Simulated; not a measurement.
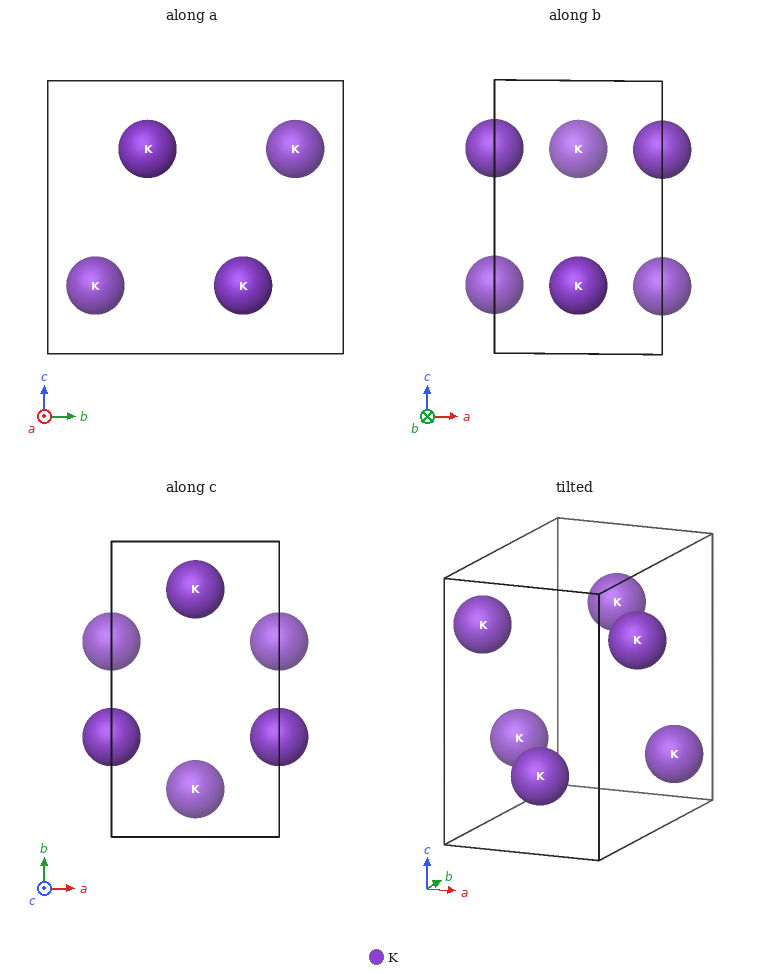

Spheres-only representation of a periodic structure, projected along the a axis, along the b axis, along the c axis and slightly off an axis. The wireframe shows the conventional unit cell.

Lattice parameters: a = 4.6849 Å, b = 8.2513 Å, c = 7.6309 Å, α = 90.000°, β = 90.529°, γ = 90.000°.

**Put the structure into a CIF with its space group and independent sites, with free fractional coordinates to two decimals.**

```cif
data_structure
_symmetry_space_group_name_H-M 'C 2/c'
_symmetry_Int_Tables_number 15
_cell_length_a 4.6849
_cell_length_b 8.2513
_cell_length_c 7.6309
_cell_angle_alpha 90.000
_cell_angle_beta 90.529
_cell_angle_gamma 90.000
_cell_volume 294.97
loop_
_atom_site_label
_atom_site_type_symbol
_atom_site_symmetry_multiplicity
_atom_site_Wyckoff_symbol
_atom_site_fract_x
_atom_site_fract_y
_atom_site_fract_z
_atom_site_occupancy
K1 K 4 e 0.00 0.34 0.75 1
```

Provenance: a structure type filled with this element by a generator (whether the element takes this form wasn't checked). Earlier steps of the study may have refined or changed the cell and positions. It was run through an electronic-structure code as a DFT input.

Run time: the revPBE equation of state behind this (2 atoms in its input) took 2.5 s of wall time on 2 threads (processor not recorded). The program was a development build.
